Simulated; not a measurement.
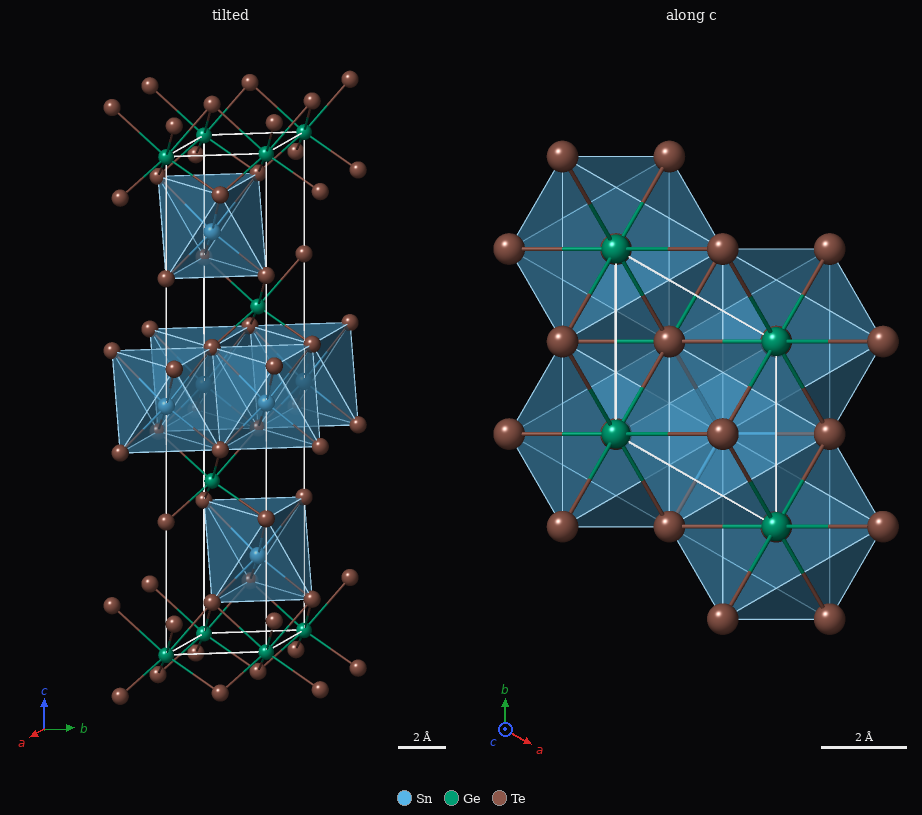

Polyhedral model, viewed slightly off an axis and along the c axis. Atoms at the boundary of the conventional unit cell (the box) are drawn once for each face, edge or corner they touch. Some neighbours outside the box are added. Cell: a = 4.37 Å, b = 4.37 Å, c = 22.16 Å, α = 90.00°, β = 90.00°, γ = 120.00°.

The starting point was a structure type filled with these elements by a generator (whether the compound takes this form wasn't checked). Earlier steps of the study may have refined or changed the cell and positions. It was run through an electronic-structure code as a DFT input.

Question: What can be read from this drawing?

Answer: It has the composition SnGeTe2. It is rhombohedral (trigonal R), space group R3m (No. 160). Counting shared atoms by their share gives 3 Sn, 3 Ge, 6 Te, or 12 atoms. The polyhedra are SnTe6 octahedra; they share edges. The neighbours of Sn are six Te in a distorted octahedral arrangement at about 3.1 to 3.4 Å. The coordination shell of Ge holds six Te in a distorted octahedral arrangement at about 2.9 to 3.2 Å. Te is coordinated by three Sn and three Ge in a distorted octahedral arrangement (about 3.1 to 3.4 Å to Sn, 2.9 to 3.2 Å to Ge). The bonds build a three-dimensional framework.

Electronic-structure method: DFT PBE, scalar-relativistic, plane waves, PAW. Parameters: an energy cutoff of 420 eV, k-points about 0.14 Å⁻¹ apart, Gaussian smearing of 0.02 eV, no spin polarisation.

Question: How large a gap does the method give, if there is one?

Answer: A semiconductor at this level, with a gap of 0.44 eV, indirect.

Question: State the Bader charges by element.

Answer: Sn +0.62 e; Ge +0.42 e; Te -0.55 to -0.49 e.

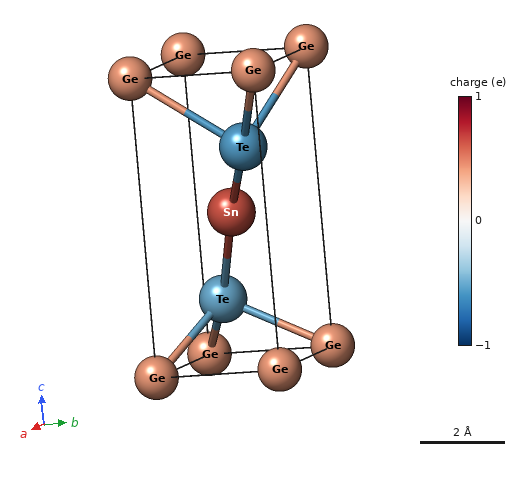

The atoms coloured by those charges. The run's cell of 4 atoms is drawn in a reduced setting, so axes and origin can differ from the first picture.

Question: Does the calculation find this structure at rest?

Answer: Yes. All forces vanish to within 0.01 eV/Å. The pressure is 0.0 GPa, close to zero.

Time and hardware: the PBE single point behind this (4 atoms in its input) took 4.2 min of wall time on one thread of Intel Xeon Platinum 8488C (Sapphire Rapids), with a peak memory of 1.7 GiB. The command was `dft run input.yaml --threads 1 --pin off --max-ram 2560MiB --backend cpu --events-out ev --progress --plain --runs-dir out`. The host was shared, and the program was a development build.
